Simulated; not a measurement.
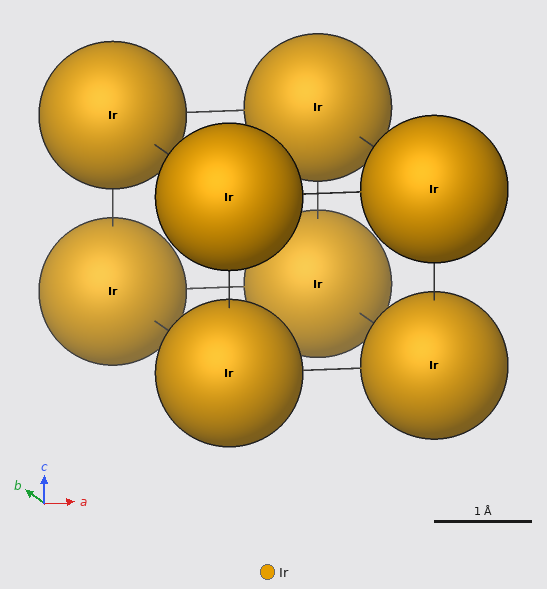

*The input geometry (spheres-only view of the cell of the calculation, seen at an oblique angle). An atom can appear more than once, as a periodic image.*

# Run report: Ir, geometry relaxation

System: Ir (P6/mmm, 1 atom in the cell).
Method: DFT, PBE, PAW with the program's default frozen-core files, scalar-relativistic, no spin polarisation.

Its volume is 0.52 times that of the source entry. It belongs to a series of runs on one base structure; here: shape and atoms relaxed at 0.52 of the volume.

Log:
```
Engine: dft, aarch64-unknown-linux-gnu
Pseudopotentials: kind: paw
Pseudopotential: Ir, paw, valence charge 17, recommended cutoff 420 eV (normal), Ir.paw
Functional definition: PBE
  parameter kappa = 0.804
  parameter beta = 0.06672455060314922
  exchange = pbe_x(kappa = kappa, mu = beta*pi^2/3)
  correlation = pbe_c(beta = beta)
Crystal: 1 atoms, lattice volume = 8.259 Å³
Basis set: ecut = 420 eV, 151 PW (Γ), exchange–correlation on 30×30×30 points (8 copies of the dense FFT grid, shifted against one another)
Bands: 13, of which v1, the nominal top of the filled ones, is band 9 counted from 1 (8 counted from 0)
Symmetry: 24 space group operations
Space group: P6/mmm (ITA 191), of the structure as read, at distance tolerance 2.0e-5 Å
k-points: 240 of 3840
Non-local potential: Ir, projectors of the file, l = 0: 3, l = 1: 2, l = 2: 2, l = 3: 1
PAW form: soft (Blöchl's): semilocal exchange-correlation on the pseudo side does not see the compensation charge
PAW one-centre angular grid: Ir, 590 points (default); XC on 64 Gauss nodes
Initial density: superposition of atomic densities (neutral atoms: chi_scale 0, normalization atom), corrected by the library's trained network
Initial wavefunctions: pseudopotential atomic-orbital guess
Functional: x = pbe(κ = 0.804, μ = 0.2195149727645171), c = pbe(β = 0.06672455060314922)
SCF iter   1: F=—  HF=-11923.325815 eV  |F-HF|=—  |Δ(HF+E_count)|=         —  Δρ=6.36e-2  dr2=1.14e-1  ethr=1.77e-3  ⟨swp⟩=5.9  Hψ=18125  notcnv=0
preconditioner: auto → none  [metal: Δε(μ)=0.033 eV  Ē_g=22.512 eV  σ=0.050 eV  W_gap=0.16  n_scr=2 (ndim 8)  ℏωp=38.8 eV  f_vac=0.000  D(μ)=0.38/eV (n_scr^D=0)  sad-step TF]
SCF iter   2: F=—  HF=-11923.329773 eV  |F-HF|=—  |Δ(HF+E_count)|=   3.96e-3  Δρ=3.69e-2  dr2=4.20e-2  ethr=6.73e-4  ⟨swp⟩=1.8  Hψ=5414  notcnv=0  defer=32
SCF iter   3: F=—  HF=-11923.308369 eV  |F-HF|=—  |Δ(HF+E_count)|=   2.14e-2  Δρ=2.23e-3  dr2=1.49e-4  ethr=2.47e-4  ⟨swp⟩=2.8  Hψ=5472  notcnv=0  defer=80
SCF iter   4: F=—  HF=-11923.308387 eV  |F-HF|=—  |Δ(HF+E_count)|=   1.83e-5  Δρ=8.89e-4  dr2=4.71e-5  ethr=8.75e-7  ⟨swp⟩=2.1  Hψ=5152  notcnv=0  defer=80
SCF iter   5: F=—  HF=-11923.308368 eV  |F-HF|=—  |Δ(HF+E_count)|=   1.94e-5  Δρ=1.22e-4  dr2=6.44e-7  ethr=2.77e-7  ⟨swp⟩=2.6  Hψ=4654  notcnv=0  defer=80
SCF iter   6: F=-11923.308368 eV  HF=-11923.308368 eV  |F-HF|=1.01e-9  |Δ(HF+E_count)|=   1.46e-7  Δρ=1.23e-5  dr2=2.79e-9  ethr=5.88e-10  ⟨swp⟩=8.7  Hψ=17059  notcnv=0
SCF 1 converged in 6 iterations: F = -11923.308368 eV  dr2 = 2.79e-9
  greatest PAW one-centre occupation: 1.021 electrons in one spin orbital (limit 2), on the Ir atom at site 0 (counted from 0), in its partial waves of l = 1
relax step   1: F+E_penalty+E_count = -11923.30836766 eV  Δ(F+E_penalty+E_count) = +0.000e0 eV  max|allowed force component| = 0.000e0 eV/Å  Δτ_max = 0.0000 Å  P = +882.632 GPa  Ω = 8.259 Å³  fix = [volume]  reactions: volume +882.632 GPa  (6 SCF iters, dr2 threshold 1.00e-7 eV, accepted)
Basis set: ecut = 420 eV, 163 PW (Γ), exchange–correlation on 30×30×30 points (8 copies of the dense FFT grid, shifted against one another)
Initial density: handed on by an earlier stage of this run
Initial wavefunctions: those handed on with the density
iter 1 solved again at ethr=3.30e-5 eV; its pass at ethr=3.10e-3 eV (dr2=5.61e-3 eV) is discarded
SCF iter   1: F=—  HF=-11923.182485 eV  |F-HF|=—  |Δ(HF+E_count)|=         —  Δρ=1.00e-2  dr2=5.86e-3  ethr=3.30e-5  ⟨swp⟩=1.4  Hψ=23852  notcnv=0
preconditioner: auto → none  [metal: Δε(μ)=0.024 eV  Ē_g=22.439 eV  σ=0.050 eV  W_gap=0.12  n_scr=0 (ndim 8)  ℏωp=38.8 eV  f_vac=0.000  D(μ)=0.47/eV (n_scr^D=2)]
SCF iter   2: F=—  HF=-11923.180547 eV  |F-HF|=—  |Δ(HF+E_count)|=   1.94e-3  Δρ=3.37e-3  dr2=4.70e-4  ethr=3.30e-5  ⟨swp⟩=2.4  Hψ=4913  notcnv=0
SCF iter   3: F=—  HF=-11923.180514 eV  |F-HF|=—  |Δ(HF+E_count)|=   3.28e-5  Δρ=5.43e-4  dr2=5.20e-6  ethr=2.76e-6  ⟨swp⟩=2.6  Hψ=4771  notcnv=0
SCF iter   4: F=—  HF=-11923.180529 eV  |F-HF|=—  |Δ(HF+E_count)|=   1.48e-5  Δρ=6.19e-5  dr2=1.59e-7  ethr=3.06e-8  ⟨swp⟩=2.4  Hψ=5008  notcnv=0
SCF iter   5: F=-11923.180529 eV  HF=-11923.180529 eV  |F-HF|=1.47e-10  |Δ(HF+E_count)|=   1.37e-9  Δρ=1.67e-5  dr2=4.63e-9  ethr=5.88e-10  ⟨swp⟩=8.6  Hψ=16594  notcnv=0
SCF 2 converged in 5 iterations: F = -11923.180529 eV  dr2 = 4.63e-9
  greatest PAW one-centre occupation: 1.025 electrons in one spin orbital (limit 2), on the Ir atom at site 0 (counted from 0), in its partial waves of l = 1
relax step   2: F+E_penalty+E_count = -11923.18052873 eV  Δ(F+E_penalty+E_count) = +1.278e-1 eV  max|allowed force component| = 0.000e0 eV/Å  Δτ_max = 0.0000 Å  P = +884.122 GPa  Ω = 8.259 Å³  energy of the carried Pulay correction = +3.662e-7 eV  fix = [volume]  (5 SCF iters, dr2 threshold 1.00e-7 eV, rejected (line search))
iter 1 solved again at ethr=1.31e-5 eV; its pass at ethr=3.10e-3 eV (dr2=2.23e-3 eV) is discarded
SCF iter   1: F=—  HF=-11923.391379 eV  |F-HF|=—  |Δ(HF+E_count)|=         —  Δρ=6.50e-3  dr2=2.38e-3  ethr=1.31e-5  ⟨swp⟩=2.0  Hψ=22696  notcnv=0
preconditioner: auto → none  [metal: Δε(μ)=0.006 eV  Ē_g=22.454 eV  σ=0.050 eV  W_gap=0.03  n_scr=2 (ndim 8)  ℏωp=38.8 eV  f_vac=0.000  D(μ)=0.45/eV (n_scr^D=2)]
SCF iter   2: F=—  HF=-11923.390630 eV  |F-HF|=—  |Δ(HF+E_count)|=   7.50e-4  Δρ=2.24e-3  dr2=2.02e-4  ethr=1.31e-5  ⟨swp⟩=2.2  Hψ=4709  notcnv=0
SCF iter   3: F=—  HF=-11923.390622 eV  |F-HF|=—  |Δ(HF+E_count)|=   7.32e-6  Δρ=3.38e-4  dr2=2.26e-6  ethr=1.19e-6  ⟨swp⟩=2.6  Hψ=4722  notcnv=0
SCF iter   4: F=—  HF=-11923.390618 eV  |F-HF|=—  |Δ(HF+E_count)|=   3.92e-6  Δρ=3.60e-5  dr2=5.22e-8  ethr=1.33e-8  ⟨swp⟩=2.2  Hψ=4922  notcnv=0
SCF iter   5: F=—  HF=-11923.390619 eV  |F-HF|=—  |Δ(HF+E_count)|=   9.11e-7  Δρ=1.06e-5  dr2=1.75e-9  ethr=3.07e-10  ⟨swp⟩=2.6  Hψ=4919  notcnv=0
SCF iter   6: F=-11923.390619 eV  HF=-11923.390619 eV  |F-HF|=1.82e-12  |Δ(HF+E_count)|=  6.02e-10  Δρ=8.73e-7  dr2=1.17e-11  ethr=5.65e-12  ⟨swp⟩=6.7  Hψ=13716  notcnv=0
SCF 3 converged in 6 iterations: F = -11923.390619 eV  dr2 = 1.17e-11
  greatest PAW one-centre occupation: 1.020 electrons in one spin orbital (limit 2), on the Ir atom at site 0 (counted from 0), in its partial waves of l = 1
relax step   3: F+E_penalty+E_count = -11923.39061938 eV  Δ(F+E_penalty+E_count) = -8.225e-2 eV  max|allowed force component| = 0.000e0 eV/Å  Δτ_max = 0.0000 Å  P = +878.404 GPa  Ω = 8.259 Å³  energy of the carried Pulay correction = +1.368e-7 eV  fix = [volume]  reactions: volume +878.404 GPa  (6 SCF iters, accepted)
iter 1 solved again at ethr=4.24e-9 eV; its pass at ethr=3.10e-3 eV (dr2=7.21e-7 eV) is discarded
SCF iter   1: F=—  HF=-11923.390843 eV  |F-HF|=—  |Δ(HF+E_count)|=         —  Δρ=2.03e-4  dr2=2.09e-6  ethr=4.24e-9  ⟨swp⟩=3.0  Hψ=21633  notcnv=0
eigensolver tolerance schedule calibrated: the retry pair's looser diagonalisation under-reported the residual by θ = 0.65 (0.11/decade); ethr = c·dr2/N_el runs at the constant in force after the calibration composes with the one it found (an armed cap, an earlier calibration), c = 8.0e-2
preconditioner: auto → none  [metal: Δε(μ)=0.059 eV  Ē_g=22.464 eV  σ=0.050 eV  W_gap=0.27  n_scr=2 (ndim 8)  ℏωp=38.8 eV  f_vac=0.000  D(μ)=0.44/eV (n_scr^D=2)]
SCF iter   2: F=—  HF=-11923.390846 eV  |F-HF|=—  |Δ(HF+E_count)|=   3.15e-6  Δρ=7.50e-5  dr2=1.89e-7  ethr=4.24e-9  ⟨swp⟩=2.1  Hψ=4654  notcnv=0
SCF iter   3: F=-11923.390846 eV  HF=-11923.390846 eV  |F-HF|=2.25e-9  |Δ(HF+E_count)|=   8.44e-9  Δρ=1.12e-5  dr2=2.08e-9  ethr=4.72e-10  ⟨swp⟩=8.2  Hψ=15901  notcnv=0
SCF 4 converged in 3 iterations: F = -11923.390846 eV  dr2 = 2.08e-9
relax step   4: F+E_penalty+E_count = -11923.39084609 eV  Δ(F+E_penalty+E_count) = -2.267e-4 eV  max|allowed force component| = 0.000e0 eV/Å  Δτ_max = 0.0000 Å  P = +878.324 GPa  Ω = 8.259 Å³  energy of the carried Pulay correction = +1.446e-7 eV  fix = [volume]  reactions: volume +878.324 GPa  (3 SCF iters, dr2 threshold 1.00e-7 eV, accepted)
Initial wavefunctions: pseudopotential atomic-orbital guess (no wavefunctions were taken with the density)
iter 1 solved again at ethr=1.75e-8 eV; its pass at ethr=3.10e-3 eV (dr2=2.97e-6 eV) is discarded
SCF iter   1: F=—  HF=-11923.390813 eV  |F-HF|=—  |Δ(HF+E_count)|=         —  Δρ=1.03e-4  dr2=1.35e-7  ethr=1.75e-8  ⟨swp⟩=3.4  Hψ=26407  notcnv=0
SCF iter   2: F=—  HF=-11923.390816 eV  |F-HF|=—  |Δ(HF+E_count)|=   3.17e-6  Δρ=4.47e-5  dr2=2.26e-8  ethr=7.96e-10  ⟨swp⟩=2.1  Hψ=4325  notcnv=0
SCF iter   3: F=-11923.390816 eV  HF=-11923.390816 eV  |F-HF|=2.60e-10  |Δ(HF+E_count)|=   8.17e-9  Δρ=4.97e-6  dr2=2.59e-10  ethr=5.65e-12  ⟨swp⟩=5.9  Hψ=16671  notcnv=0
SCF 5 converged in 3 iterations: F = -11923.390816 eV  dr2 = 2.59e-10
relax step   5: F+E_penalty+E_count = -11923.39081646 eV  Δ(F+E_penalty+E_count) = +2.963e-5 eV  max|allowed force component| = 0.000e0 eV/Å  Δτ_max = 0.0000 Å  P = +878.325 GPa  Ω = 8.259 Å³  fix = [volume]  reactions: volume +878.325 GPa  stress off target by 2.16e-1 GPa on what of the cell is left free  SCF on the basis re-selected at this cell (its energy is not comparable with the rows above)  (3 SCF iters)
```

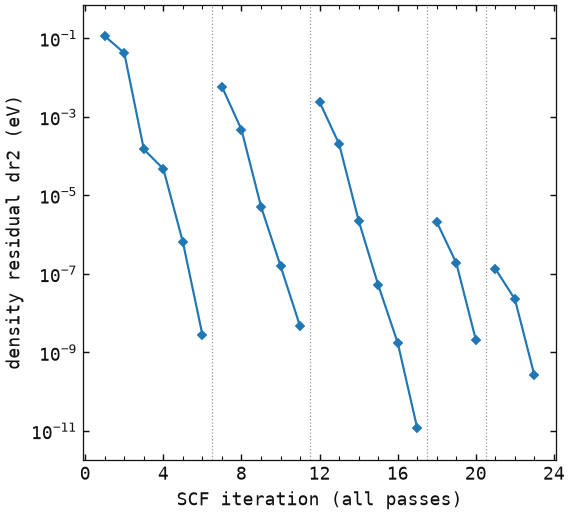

*Convergence of the self-consistent field: density residual dr2 against the SCF iteration. The dotted lines part the SCF passes of the relaxation: geometry steps, rejected trials and re-solves on a re-selected basis.*

The 5 passes take 3 to 6 iterations each, 23 in all.

```
basis re-selected at this cell: Δ(F+E_penalty+E_count) = +2.963e-5 eV, ΔP = +0.001 GPa vs the last step (what re-selecting the basis moved, of the pressure what is left beyond the Pulay correction that the steps carried, after the strain that the cell walked since its last selection, with what the two solves' SCF thresholds leave and, on support functions, any second-order correction that the steps lacked; it is no measure of the basis error at this ecutwfc). This SCF's stress stands 2.16e-1 GPa from its target on what of the cell is left free (relax.cell.stress_tol is 4.90e-1 GPa) and its largest allowed force component is 0.00e0 eV/Å (relax.f_tol is 5.00e-3 eV/Å): within both
SCF converged after 3 iterations
Free energy (F): -11923.390816 eV
Harris-Foulkes:  -11923.390816 eV  (|F-HF|=2.60e-10)
Internal energy: -11923.387165 eV  (E = F + TS)
E sigma→0 (E₀):  -11923.388991 eV
Entropy (-TS):   -0.003651 eV (-3.651 meV/atom)
Fermi energy:    48.079596 eV
--- Per-component energies (eV) ---
  E_band       = 240.852647
  E_kinetic    = 676.174603
  E_local      = -494.921793  (includes V_loc(G=0)·N_el)
  E_nonlocal   = 85.952651
  E_hartree    = 267.766202
  E_xc         = -281.242247
  E_vxc        = -317.904842  (∫ρ·V_xc dr)
  E_paw        = -9232.898547  (= ΣΔE_a)
  E_vpaw       = -243.980457  (= ΣTr[D̂ρ^β])
  E_aug_tail   = 0.000054  (compensation charges beyond the density's cutoff)
  E_ewald      = -2944.218088
  E_smearing   = -0.003651  (= −TS)
  E_closure    = 0.000000  (closes the sum)
  Σ components = -11923.390816   (vs F -11923.390816, Δ=0.00e0)
--- Forces (eV/Å), atoms counted from 1 ---
  atom   1  Ir    -0.00000000     0.00000000     0.00000000
  max |Σ_I F_I| component: 4.11e-32 eV/Å
--- Stress (GPa, compression-positive) ---
      878.216493      -0.000000       0.000000
       -0.000000     878.216493       0.000000
        0.000000       0.000000     878.540997
  P = ⅓ Tr σ = 878.3247 GPa (8783.247 kbar)
--- Band table (eV; the first three rows and the last of 240) ---
  k-point 0: bands = ["-47.5658", "-2.0647", "-2.0647", "-2.0415", "31.4889", "33.0652", "39.8385", "39.8385", "52.1599", "52.1599", "59.2650", "67.0978", "75.1001"]
  k-point 1: bands = ["-47.5363", "-2.3333", "-2.0421", "-2.0421", "31.7118", "33.5713", "39.9047", "39.9047", "51.6535", "51.6535", "59.3925", "66.0166", "76.0158"]
  k-point 2: bands = ["-47.4521", "-3.1221", "-1.9773", "-1.9773", "32.1944", "35.1514", "40.0956", "40.0956", "50.3652", "50.3652", "59.7710", "63.7146", "78.5353"]
  k-point 239: bands = ["-45.9759", "-6.2803", "-5.4115", "-4.8259", "33.3754", "34.7129", "41.8880", "43.8385", "54.0905", "63.8188", "67.3786", "69.5480", "71.9461"]
--- Relaxed structure (4 steps of the walk, 3 accepted, 1 SCFs on fresh bases) ---
  F+E_penalty+E_count = -11923.39081646 eV   max|allowed force component| = 0.000e0 eV/Å   (the final SCF, on the basis selected at the relaxed cell)
  cell:  # Å, volume = 8.2594 Å³
    - [2.157477176825245, 2.914601181505493e-11, 0.0]
    - [-1.078738588437864, 1.8684300432012209, 0.0]
    - [0.0, 0.0, 2.0489224311660643]
  atoms:
    - { symbol: Ir, position: [0.0, 0.0, 0.0] }
```

Trajectory as extended XYZ (Å, eV, eV/Å), 5 frames, from step=1 to step=5:
```
1
Lattice="2.1369 0.0000 0.0000 -1.0684 1.8506 0.0000 0.0000 0.0000 2.0886" Properties=species:S:1:pos:R:3:forces:R:3 step=1 energy=-11923.30837 pressure_GPa=882.63
Ir    0.0000    0.0000    0.0000    0.0000   0.0000   0.0000
1
Lattice="2.1902 0.0000 0.0000 -1.0951 1.8968 0.0000 0.0000 0.0000 1.9881" Properties=species:S:1:pos:R:3:forces:R:3 step=2 energy=-11923.18053 pressure_GPa=884.12 accepted=F
Ir    0.0000    0.0000    0.0000    0.0000   0.0000   0.0000
1
Lattice="2.1564 0.0000 0.0000 -1.0782 1.8675 0.0000 0.0000 0.0000 2.0510" Properties=species:S:1:pos:R:3:forces:R:3 step=3 energy=-11923.39062 pressure_GPa=878.40
Ir    0.0000    0.0000    0.0000    0.0000   0.0000   0.0000
1
Lattice="2.1575 0.0000 0.0000 -1.0787 1.8684 0.0000 0.0000 0.0000 2.0489" Properties=species:S:1:pos:R:3:forces:R:3 step=4 energy=-11923.39085 pressure_GPa=878.32
Ir    0.0000    0.0000    0.0000    0.0000   0.0000   0.0000
1
Lattice="2.1575 0.0000 0.0000 -1.0787 1.8684 0.0000 0.0000 0.0000 2.0489" Properties=species:S:1:pos:R:3:forces:R:3 step=5 energy=-11923.39082 pressure_GPa=878.32
Ir    0.0000    0.0000    0.0000    0.0000   0.0000   0.0000
```

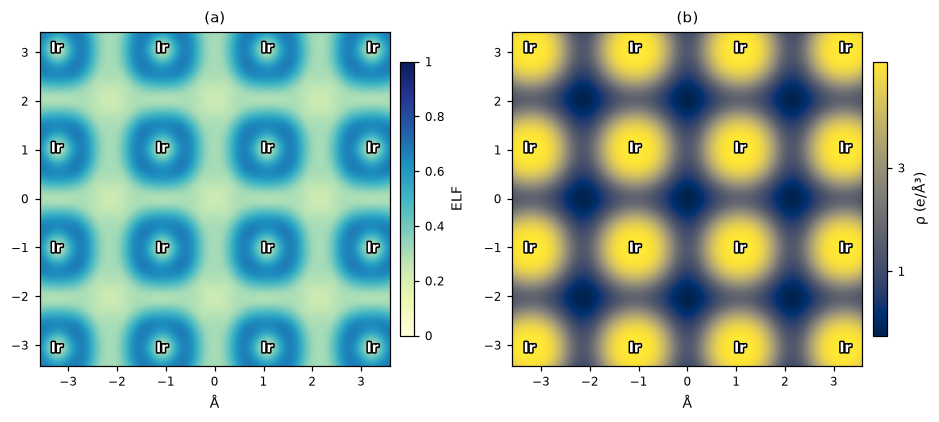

*(a) ELF; (b) valence pseudo-density on the (010) plane of the conventional cell.*

Ir–Ir (2.05 Å): ρ is about 1.5 e/Å³ halfway; the ELF is about 0.30 at the midpoint; no localised pair between them. Ir–Ir (2.16 Å): ρ at the midpoint is about 1.2 e/Å³; the ELF is about 0.30 at the midpoint (no localised pair between them). Away from the nuclei the density in this plane falls to 0.5 e/Å³ at its lowest. The strong features right at Ir lie inside the PAW spheres (semicore, d or f shells) and say nothing about bonding. In a PAW calculation such maps are meaningful between the atoms, not at the nuclei.

This output came from the following input.

Input:
```yaml
crystal:
  lattice:
    - [2.1368607785, 0.0, 0.0]
    - [-1.0684303893, 1.8505757185, 0.0]
    - [0.0, 0.0, 2.0886490934]
  atoms:
    - { symbol: Ir, position: [0.0, 0.0, 0.0] }
kpoints:
  mp_grid: { grid: [16, 16, 15] }
scf:
  occupations: { method: fermi_dirac, width: 0.05 }
hamiltonian:
  xc: pbe
  pseudopotentials: { kind: paw }
output:
  forces: true
  stress: true
  write_density: true
  write_potential: true
  elf: true
  volumetric_format: npy
relax:
  f_tol: 0.005
  max_steps: 30
  cell: { stress_tol: 0.49, fix: [volume] }
```

Command:
```bash
dft run input.yaml --threads 1 --pin off --max-ram 2048MiB --backend cpu --events-out ev --progress --plain --runs-dir out
```

Results in brief:

| quantity | value |
| --- | --- |
| outcome | converged |
| space group (tolerance 0.01 Å) | P6/mmm (191) |
| electrons treated | 17 |
| free energy | −11923.3908 eV |
| Fermi energy | 48.080 eV |
| pressure | 878.32 GPa |
| final volume | 8.26 Å³ |
| largest force (length of the vector) at the end | under 0.001 eV/Å |
| final cell | a = 2.157 Å, b = 2.157 Å, c = 2.049 Å, α = 90.00°, β = 90.00°, γ = 120.00° |
| hardware | 1 thread of Arm Neoverse V2, 112 GiB of memory available, shared host |
| wall time | 8.4 s |
| peak memory | 0.3 GiB |

Spin–orbit coupling is left out, which matters for Ir. The cell is under a pressure of 878 GPa at this level, so it is not at its equilibrium volume.
